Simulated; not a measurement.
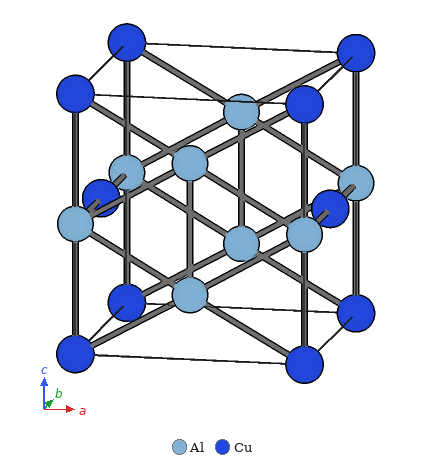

View slightly off an axis, drawn as a ball-and-stick model. Lines trace the edges of the conventional unit cell. Cell: a = 4.48 Å, b = 4.68 Å, c = 5.10 Å, α = 90.00°, β = 90.00°, γ = 90.00°.

Its origin is a random cell made by a generator, so it need not be a real form of the compound. Earlier steps of the study may have refined or changed the cell and positions. It went into a calculation with the program.

Q: What structure is drawn here?

A: It has the composition Al3Cu2. The lattice is primitive orthorhombic and the space group Pmmm (No. 47). Cell content 3 Al, 2 Cu; Z = 1. Al takes two kinds of site: 2s with four Al and two Cu (about 2.5 to 2.6 Å to Al, 2.6 Å to Cu); 1c with four Al and four Cu (about 2.6 Å to Al, 2.3 to 2.5 Å to Cu). Cu takes two kinds of site: 1a with six Al at about 2.5 Å; 1g with two Al in a linear arrangement at about 2.3 Å. The bonds build a three-dimensional framework.

Theory: DFT PBE, scalar-relativistic, plane waves, PAW. Numerical settings: wavefunction cutoff 420 eV, an 8×8×8 sampling of the Brillouin zone, Gaussian smearing of 0.1 eV, no spin polarisation.

Q: What is the band gap, if any?

A: No gap: in this calculation bands cross the Fermi level.

Q: What are the atomic charges by Bader's partition?

A: Al +0.26 to +0.97 e; Cu -0.90 to -0.58 e.

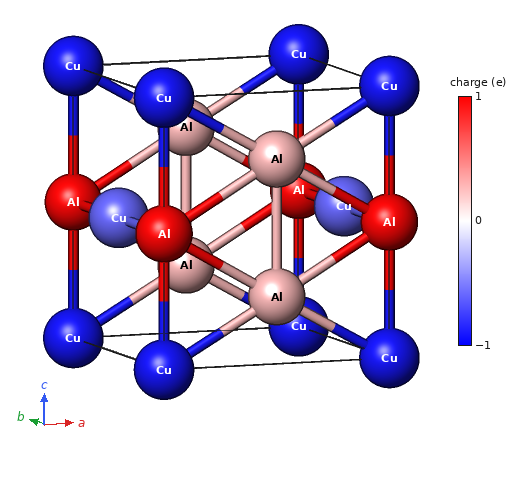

The atoms coloured by those charges. The run's cell of 5 atoms is drawn.

Q: Is the structure in equilibrium?

A: Yes. The largest force is 0.01 eV/Å. The pressure is 0.0 GPa, close to zero.
